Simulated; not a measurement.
## Te: 6 runs along one coordinate

System: Te (Pm-3m, 1 atom in the cell).
Method: DFT, revPBE, plane waves (420 eV) with PAW, scalar-relativistic, no spin polarisation.

The 6 runs differ only in the geometry, by an even scaling of the cell at fixed fractional positions.

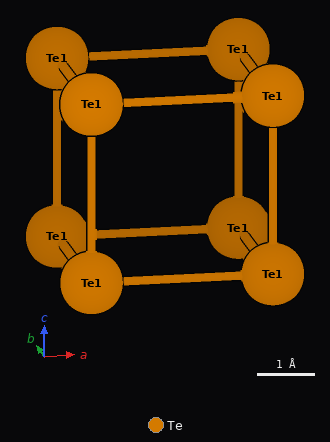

Figure 1. The structure of run 4 (ball-and-stick view of the cell of the calculation, seen slightly off an axis; atoms are numbered from 1 in the order of the input).

## Input of run 4
```yaml
crystal:
  lattice:
    - [3.2645103491, 0.0, 0.0]
    - [0.0, 3.2645103491, 0.0]
    - [0.0, 0.0, 3.2645103491]
  atoms:
    - { symbol: Te, position: [0.0, 0.0, 0.0] }
hamiltonian:
  xc: revpbe
  pseudopotentials:
    kind: paw
    paw:
      Te: "pseudopotentials/Te.paw"
basis:
  ecutwfc: 420
  fft_grid_basis: typed
kpoints:
  mp_grid: { grid: [11, 11, 11], shift: [0, 0, 0] }
magnetization:
  spin_polarized: false
scf:
  occupations: { method: fermi_dirac, width: 0.1 }
  lower_state_search: "off"
output:
  stress: true
```

Lattice vectors (Å) and fractional positions of run 4:
```
   3.264510    0.000000    0.000000
   0.000000    3.264510    0.000000
   0.000000    0.000000    3.264510
Te  0.000000  0.000000  0.000000
```

Run 3 differs from it as follows:
```diff
-    - [3.2645103491, 0.0, 0.0]
-    - [0.0, 3.2645103491, 0.0]
-    - [0.0, 0.0, 3.2645103491]
+    - [3.2221093115, 0.0, 0.0]
+    - [0.0, 3.2221093115, 0.0]
+    - [0.0, 0.0, 3.2221093115]
```

## Results, with one run withheld

| run | volume per atom (Å³) | free energy per atom, from the lowest run given (meV) | pressure (GPa) |
| --- | --- | --- | --- |
| 1 | 29.438 | 81.21 | 8.08 |
| 2 | 32.114 | 0.48 | 2.06 |
| 3 | 33.452 | ? | ? |
| 4 | 34.790 | 0.00 | −1.70 |
| 5 | 36.128 | 19.87 | −3.00 |
| 6 | 37.466 | 49.38 | −4.02 |

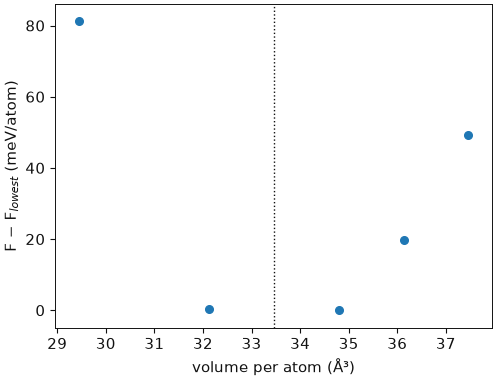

Figure 2. Free energy per atom of the runs given; the dotted line marks run 3.

What should run 3 give?

A cubic polynomial in V^(−2/3) (the Birch–Murnaghan form), fitted to the 5 runs given, misses them by at most 0.01 meV per atom. With x = V^(−2/3) − 0.09570 Å⁻², it reads F = −7.0046 − 1603.7 x + 1.1671e+06 x² + 5.6939e+06 x³ (meV per atom). At run 3 it gives −7.55 meV per atom, and the run itself gives −7.58. The slope of the fit gives a pressure −dF/dV of −0.05 GPa there, and the run prints −0.05 GPa. The fit has its minimum at 33.419 Å³ per atom, where V d²F/dV² gives 46.7 GPa: the bulk modulus at this level, since symmetry fixes the shape and the positions.

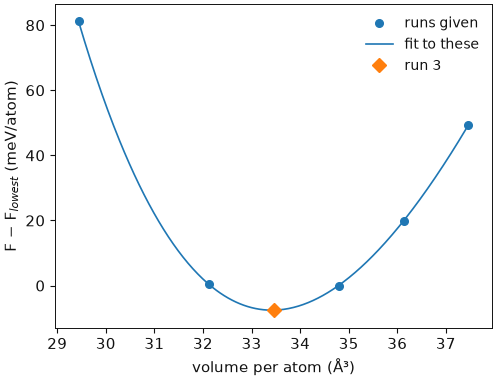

Figure 3. The fit and the withheld run.

## Output, shortened to warnings, some set-up lines, iterations and results (run 3)
```
Basis set: ecut = 420 eV, 619 PW (Γ)
Symmetry: 48 space group operations
k-points: 56 of 1331
Initial density: superposition of atomic densities (neutral atoms: chi_scale 0, normalization atom), corrected by the library's trained network
[...]
SCF iter   1: F=—  HF=-6986.215950 eV  |F-HF|=—  |Δ(HF+E_count)|=         —  Δρ=1.40e-3  dr2=5.65e-4  ethr=1.77e-3  ⟨swp⟩=5.3  Hψ=4180  notcnv=0
SCF iter   2: F=—  HF=-6986.215533 eV  |F-HF|=—  |Δ(HF+E_count)|=   4.16e-4  Δρ=7.69e-4  dr2=1.92e-4  ethr=3.53e-6  ⟨swp⟩=2.0  Hψ=1549  notcnv=0
SCF iter   3: F=—  HF=-6986.215735 eV  |F-HF|=—  |Δ(HF+E_count)|=   2.02e-4  Δρ=2.98e-4  dr2=3.53e-5  ethr=1.20e-6  ⟨swp⟩=2.0  Hψ=792  notcnv=0
SCF iter   4: F=—  HF=-6986.215769 eV  |F-HF|=—  |Δ(HF+E_count)|=   3.40e-5  Δρ=3.44e-5  dr2=5.56e-7  ethr=2.21e-7  ⟨swp⟩=2.0  Hψ=838  notcnv=0
SCF iter   5: F=-6986.215770 eV  HF=-6986.215770 eV  |F-HF|=1.63e-8  |Δ(HF+E_count)|=   8.03e-7  Δρ=6.86e-6  dr2=2.09e-8  ethr=3.47e-9  ⟨swp⟩=2.2  Hψ=1130  notcnv=0
SCF iter   6: F=-6986.215770 eV  HF=-6986.215770 eV  |F-HF|=5.15e-10  |Δ(HF+E_count)|=   3.79e-9  Δρ=1.60e-6  dr2=1.04e-9  ethr=1.30e-10  ⟨swp⟩=2.6  Hψ=2271  notcnv=0
SCF 1 converged in 6 iterations: F = -6986.215770 eV  dr2 = 1.04e-9
SCF converged after 6 iterations
Free energy (F): -6986.215770 eV
Harris-Foulkes:  -6986.215770 eV  (|F-HF|=5.15e-10)
Internal energy: -6986.196909 eV  (E = F + TS)
E sigma→0 (E₀):  -6986.206340 eV
Entropy (-TS):   -0.018861 eV (-18.861 meV/atom)
Fermi energy:    9.078621 eV
--- Per-component energies (eV) ---
  E_band       = -261.582642
  E_kinetic    = 179.257734
  E_local      = -1230.682428  (includes V_loc(G=0)·N_el)
  E_nonlocal   = -311.283666
  E_hartree    = 791.562182
  E_xc         = -123.894550
  E_vxc        = -103.320450  (∫ρ·V_xc dr)
  E_paw        = -4668.098813  (= ΣΔE_a)
  E_vpaw       = -378.679706  (= ΣTr[D̂ρ^β])
  E_aug_tail   = -0.000204  (compensation charges beyond the density's cutoff)
  E_ewald      = -1623.029344
  E_core_change = -0.027821  (= ΣΔE_core)
  E_smearing   = -0.018861  (= −TS)
  E_closure    = 0.000000  (closes the sum)
  Σ components = -6986.215770   (vs F -6986.215770, Δ=0.00e0)
--- Stress (GPa, compression-positive) ---
       -0.045064       0.000000       0.000000
        0.000000      -0.045064       0.000000
        0.000000       0.000000      -0.045064
  P = ⅓ Tr σ = -0.0451 GPa (-0.451 kbar)
```

Cost: 6 timed runs behind this (revPBE equation of state) took 0.62 to 0.68 s of wall time each (median 0.66 s), on 2 threads (processor not recorded). The program was a development build.
